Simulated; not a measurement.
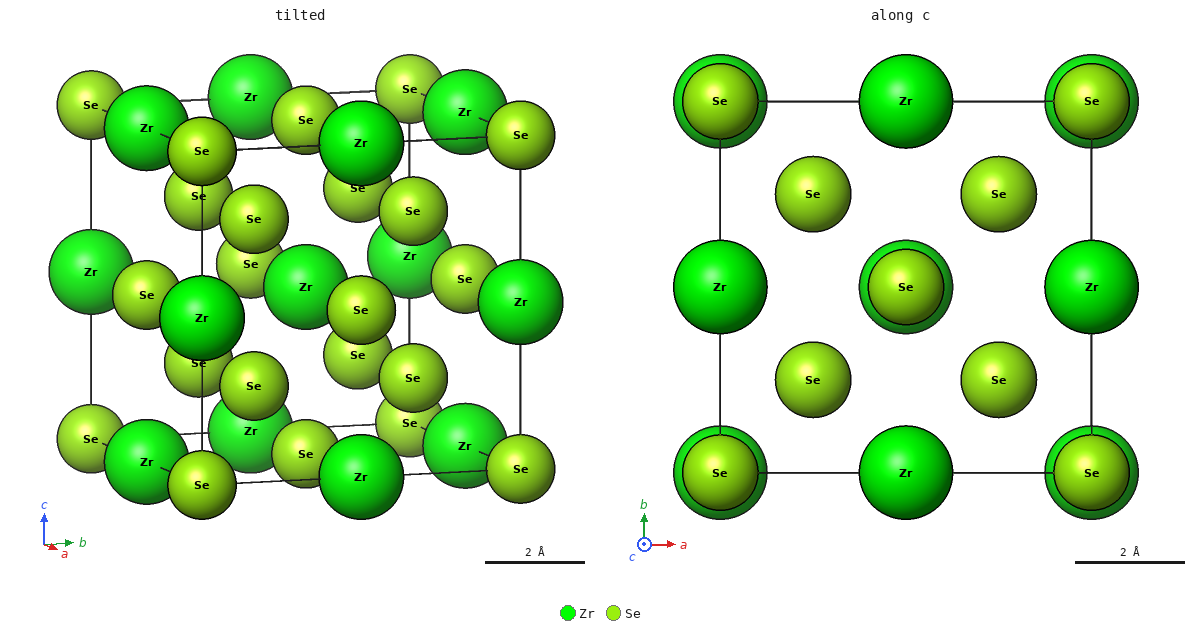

An orthographic spheres-only view of the structure, slightly off an axis and along the c axis. Lines trace the edges of the conventional unit cell. Cell: a = 6.86 Å, b = 6.86 Å, c = 6.86 Å, α = 90.00°, β = 90.00°, γ = 90.00°.

The structure was taken from a random cell made by a generator, so it need not be a real form of the compound. Earlier steps of the study may have refined or changed the cell and positions. It went into a calculation with the program.

> Describe the crystal.

Composition: ZrSe$_{3}$. The lattice is face-centred cubic and the space group Fm-3m (No. 225). The structure is of the kind named D0₃ (BiF₃ or Fe₃Al type). It has 16 atoms to the cell (4 Zr, 12 Se). Zr is linked to 14 Se at about 3.0 to 3.4 Å. Se takes two kinds of site: 8c with four Zr in a tetrahedral arrangement at about 3.0 Å; 4a with six Zr in an octahedral arrangement at about 3.4 Å.

Setup: DFT PBE, scalar-relativistic, plane waves, PAW; an energy cutoff of 420 eV, k-points about 0.13 Å⁻¹ apart, Gaussian smearing of 0.1 eV, no spin polarisation.

> Classify it as metallic or gapped, with the value.

No gap: in this calculation bands cross the Fermi level.

> State the Bader charges by element.

Zr +1.76 e; Se -0.75 to -0.26 e.

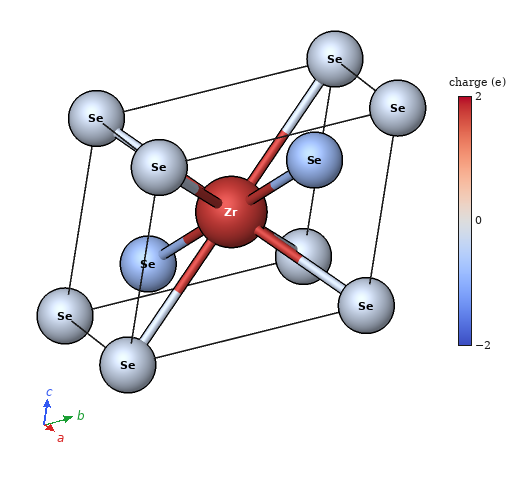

The atoms coloured by those charges. The run's cell of 4 atoms is drawn, so axes and origin can differ from the first picture.

> Is this an equilibrium geometry for the method given?

Yes. All forces vanish to within 0.01 eV/Å. The pressure is 0.0 GPa, close to zero.

Timing: the PBE single point behind this (4 atoms in its input) took 48 s on one thread of AMD EPYC 7R43 (Zen 3), with a peak memory of 0.59 GiB. Command: `dft run input.yaml --threads 1 --pin off --max-ram 2560MiB --backend cpu --events-out ev --progress --plain --runs-dir out`. The host was shared with other jobs. The program was a development build.
